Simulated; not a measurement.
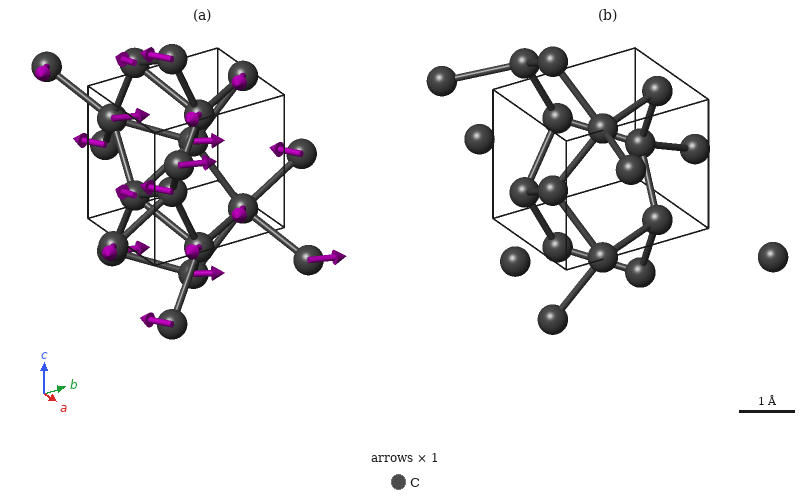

The structure of solid C (a generated structure, set up in P3_2) (coarse preliminary run) before (left) and after (right) a relaxation, at one scale. The purple arrows give the displacements (the part carried along by the change of the cell is left out), at their true length.

A ball-and-stick model of the cell of the calculation, seen slightly off an axis.

These are results of DFT PBE, scalar-relativistic, plane waves, PAW, not measurements.

Input
```yaml
crystal:
  lattice:
    - [3.69135807, 0.0, 0.0]
    - [-1.84567903, 3.19680986, 0.0]
    - [0.0, 0.0, 2.52989953]
  atoms:
    - { symbol: C, position: [0.93387396, 0.16713701, 0.48454993] }
    - { symbol: C, position: [0.83286299, 0.76673696, 0.15121659] }
    - { symbol: C, position: [0.23326304, 0.06612604, 0.81788326] }
    - { symbol: C, position: [0.60455424, 0.50158695, 0.65367902] }
    - { symbol: C, position: [0.49841305, 0.10296729, 0.32034568] }
    - { symbol: C, position: [0.89703271, 0.39544576, 0.98701235] }
basis:
  ecutwfc: 420
kpoints:
  mp_grid: { grid: [6, 6, 6] }
hamiltonian:
  xc: pbe
scf:
  occupations: { method: gaussian, width: 0.1 }
  lower_state_search: "off"
output:
  forces: true
  stress: true
  eigenvalues: true
relax:
  adjacent_minimum: "off"
  f_tol: 0.04
  max_steps: 70
  cell: { stress_tol: 0.4 }
```

Launched with:
```bash
dft run input.yaml --threads 1 --pin off --max-ram 2560MiB --backend cpu --events-out ev --progress --plain --runs-dir out
```

> What changed between the two?

The largest moves relative to the cell, 0.76 Å, are those of C1, C2 and C3. C3 goes along [1 2 0]. Cell: a = b 3.691 → 4.049 Å (+9.7 %), c 2.530 → 2.461 Å (−2.7 %). Volume +17.0 %. Some distances before and after: C4–C5 1.566 → 2.331 Å, C1–C2 1.576 → 2.331 Å, C1–C4 2.170 → 1.608 Å, C1–C5 1.559 → 1.608 Å. New near contacts form: C1–C4 (2.17 → 1.61 Å), C2–C5 (2.17 → 1.61 Å), C3–C6 (2.17 → 1.61 Å). Among the angles between lasting bonds that change: C4–C3–C5 60.3° → 95.2°, C4–C3–C5 86.4° → 119.7°, C1–C5–C3 141.3° → 119.7°. The space group (tolerance 0.01 Å) goes from P3_2 (No. 145) to P6_522 (No. 179). After 12 accepted moves (15 points after the start) the energy has fallen by 14.698 eV per cell of the calculation. The largest force component goes from 3.1 to 0.01 eV/Å. The pressure goes from 114.75 to 0.16 GPa. The line search rejected the trial step at point 9 of the run, counted from 0. At 2 points the geometry stayed and the basis and grid were re-selected for the new cell (energy shift of 80.2 meV per cell of the calculation at most each time). Cost: 54 s on 1 thread of Arm Neoverse V1, with other jobs on the host, peak memory 0.31 GiB.
